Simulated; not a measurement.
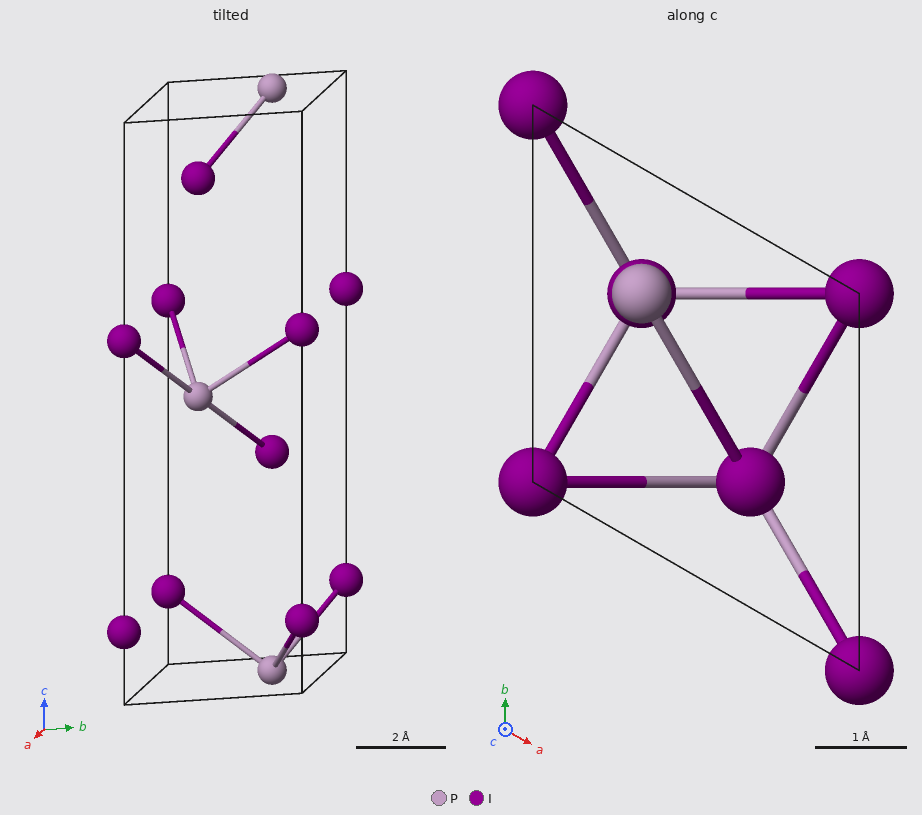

Structure drawing (ball-and-stick), viewed slightly off an axis and along the c axis. The frame is the conventional unit cell; atoms at its boundary are shown with their periodic copies. Cell: a = 4.18 Å, b = 4.18 Å, c = 13.48 Å, α = 90.00°, β = 90.00°, γ = 120.00°.

Provenance: a generated cell, made by putting these elements into a known structure type (the compound may or may not exist in this form); not relaxed. The program was used for an electronic-structure calculation on it.

**What can be read from this drawing?**

Chemical formula PI2. Its lattice is primitive hexagonal, its space group P6_3mc (No. 186). It has 6 atoms to the cell (2 P, 4 I). Around each P lie six I in an octahedral arrangement at about 2.9 Å. Each I atom has three P in a trigonal pyramidal arrangement at about 2.9 Å around it. The contacts within bonding distance build PI2 layers parallel to (001).

Setup: unnamed code, DFT, PAW plane waves, r2SCAN, spin-orbit; a basis cut at 500 eV, k-points on a 9×9×3 grid, Fermi-Dirac smearing of 0.062 eV, no moments seeded, so the run stays non-magnetic, spinor wavefunctions.

**Does it come out as a metal, or with a gap?**

No gap: in this calculation bands cross the Fermi level.

**State the Bader charges by element.**

P +0.21 e; I -0.10 e.

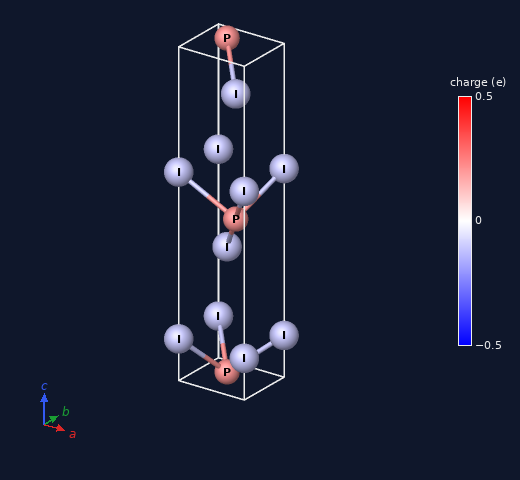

The atoms coloured by those charges. The run's cell of 6 atoms is drawn.

**Does the calculation find this structure at rest?**

No. The largest force is 0.36 eV/Å, on I. The pressure is -0.5 GPa. The stress isn't hydrostatic: its largest component is 1.6 GPa in size.

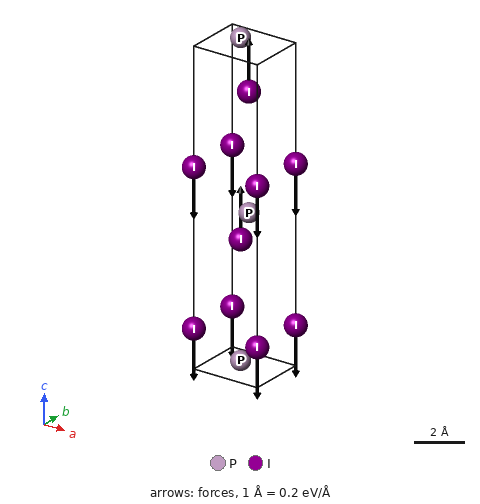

The forces as arrows. The run's cell of 6 atoms is drawn.

Run time: the run behind this (6 atoms in its input) took 3.3 min (wall time) on 2 threads (processor not recorded). The program was a development build.
